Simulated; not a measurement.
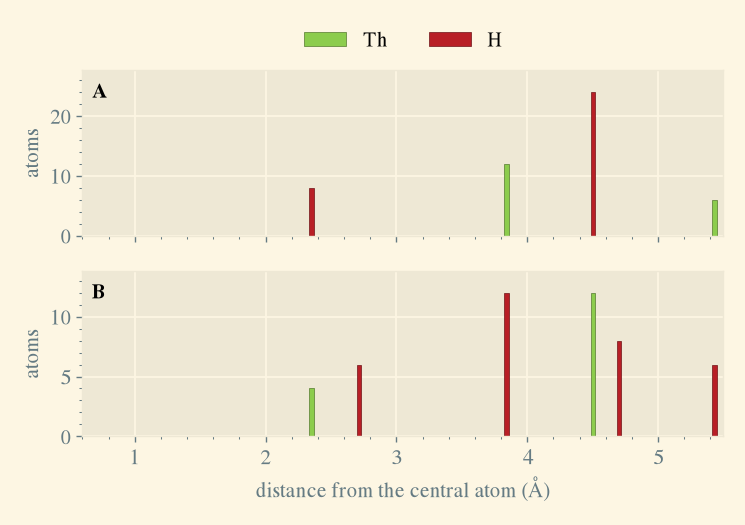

Neighbour shells computed from the structure of ThH2: each bar gives the number of atoms of one element at one distance (within 0.03 Å) from a central atom. Structure used: the input geometry of an electronic-structure calculation (not necessarily at equilibrium); the starting structure was generated, so it need not be a known form of this composition.

```
a = 5.431 Å, b = 5.431 Å, c = 5.431 Å, α = 90.00°, β = 90.00°, γ = 90.00°
Th1  0.0000  0.0000  0.0000
H2  0.2500  0.7500  0.7500
H3  0.2500  0.2500  0.7500
Th4  0.0000  0.5000  0.5000
H5  0.2500  0.2500  0.2500
H6  0.2500  0.7500  0.2500
Th7  0.5000  0.0000  0.5000
H8  0.7500  0.7500  0.2500
H9  0.7500  0.2500  0.2500
Th10  0.5000  0.5000  0.0000
H11  0.7500  0.2500  0.7500
H12  0.7500  0.7500  0.7500
```

Question: Which atom of the list is the centre of each panel?

Answer: panel A: Th1 (or an equivalent site: Th4, Th7, Th10); panel B: H2 (or an equivalent site: H3, H5, H6, H8, H9, H11, H12).

Question: Read off the nearest shells (six at most) of each panel.

Answer: Panel A: 8 H at 2.35 Å, 12 Th at 3.84 Å, 24 H at 4.50 Å, 6 Th at 5.43 Å
Panel B: 4 Th at 2.35 Å, 6 H at 2.72 Å, 12 H at 3.84 Å, 12 Th at 4.50 Å, 8 H at 4.70 Å, 6 H at 5.43 Å

Cost: the PBEsol single point behind this (3 atoms in its input) took 3.9 s on 4 threads (processor not recorded). The program was a development build.
